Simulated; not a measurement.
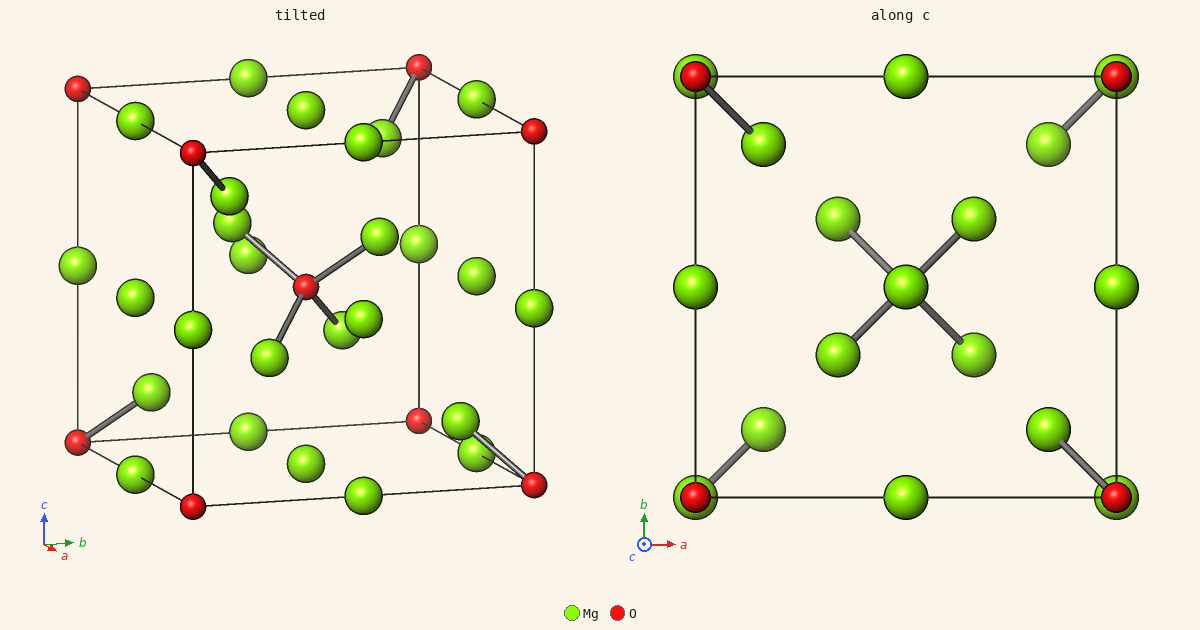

A ball-and-stick rendering, viewed slightly off an axis and along the c axis. Atoms at the boundary of the conventional unit cell (the box) are drawn once for each face, edge or corner they touch. Cell: a = 7.20 Å, b = 7.20 Å, c = 7.20 Å, α = 90.00°, β = 90.00°, γ = 90.00°.

The cell started as a random cell made by a generator, so it need not be a real form of the compound. Earlier steps of the study, as a rule a relaxation of our own, may have changed the cell and positions, so they can lie some per cent off the listed ones. A calculation with the program used it as input.

What can be read from this drawing?

The solid is Mg₇O. Its lattice is body-centred cubic, its space group I-43m (No. 217). The cell comprises 2 formula units: 14 Mg, 2 O. About every O there are four Mg in a tetrahedral arrangement at about 2.0 Å. Mg takes two kinds of site: 6b with no bonds drawn; 8c with one O at about 2.0 Å. The bonds build separate Mg4O groups; some Mg atoms get no bond from the drawing's distance rule.

Computational set-up: DFT PBE, scalar-relativistic, plane waves, PAW, plane-wave cutoff 420 eV, k-points about 0.15 Å⁻¹ apart, Gaussian smearing of 0.1 eV, no spin polarisation.

How large a gap does the method give, if there is one?

No gap: in this calculation bands cross the Fermi level.

How are the electrons shared out in a Bader analysis?

Mg -0.49 to +0.83 e; O -1.86 e.

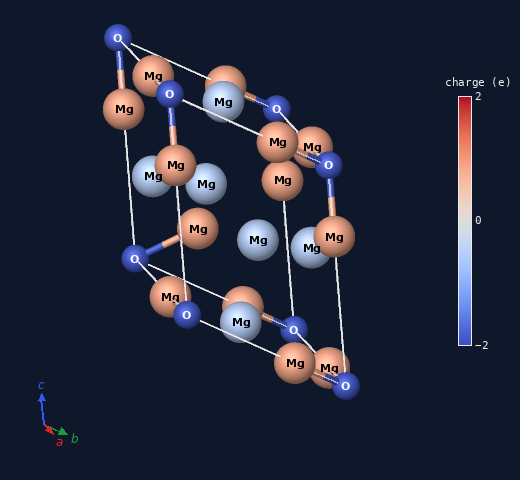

The atoms coloured by those charges. The run's cell of 8 atoms is drawn, so axes and origin can differ from the first picture.

Can this geometry be taken as optimised?

Yes. All forces vanish to within 0.01 eV/Å. The pressure is 0.0 GPa, close to zero.

Cost: the PBE single point behind this (8 atoms in its input) took 6.3 min of wall time on one thread of Intel Xeon at 2.5 GHz (Skylake/Cascade Lake), with a peak memory of 0.79 GiB. The command was `dft run input.yaml --threads 1 --pin off --max-ram 2560MiB --backend cpu --events-out ev --progress --plain --runs-dir out`. The host was shared, so the time is rough. The program was a development build.
